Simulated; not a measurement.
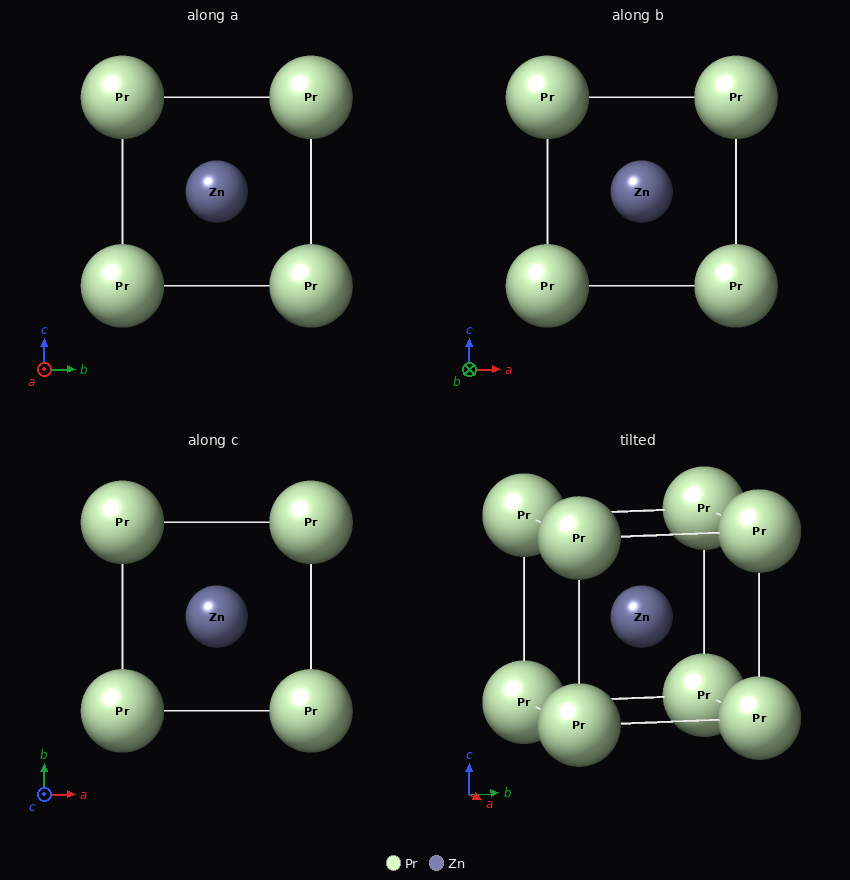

A spheres-only rendering, viewed along the a axis, along the b axis, along the c axis and slightly off an axis. The lines enclose the conventional unit cell; boundary atoms appear with their images.

Lattice parameters: a = 3.6780 Å, b = 3.6780 Å, c = 3.6780 Å, α = 90.000°, β = 90.000°, γ = 90.000°.

> Record the structure as a CIF with its space group and independent sites.

```cif
data_structure
_symmetry_space_group_name_H-M 'P m -3 m'
_symmetry_Int_Tables_number 221
_cell_length_a 3.6780
_cell_length_b 3.6780
_cell_length_c 3.6780
_cell_angle_alpha 90.000
_cell_angle_beta 90.000
_cell_angle_gamma 90.000
_cell_volume 49.75
loop_
_atom_site_label
_atom_site_type_symbol
_atom_site_symmetry_multiplicity
_atom_site_Wyckoff_symbol
_atom_site_fract_x
_atom_site_fract_y
_atom_site_fract_z
_atom_site_occupancy
Pr1 Pr 1 a 0.0000 0.0000 0.0000 1
Zn1 Zn 1 b 0.5000 0.5000 0.5000 1
```

The model was built from a structure type known for this compound. Earlier steps of the study, as a rule a relaxation of our own, may have changed the cell and positions, so they can lie some per cent off the listed ones. A calculation with the program used it as input.

The PBE+U single point with spin-orbit coupling behind this (2 atoms in its input) needed 1.8 min on 4 threads of Arm Neoverse V1, with a peak memory of 0.92 GiB. The command was `dft run input.yaml --threads 4 --pin off --max-ram 9216MiB --backend cpu --events-out ev --progress --plain --runs-dir out`. The host was shared with other jobs. The program was a development build.
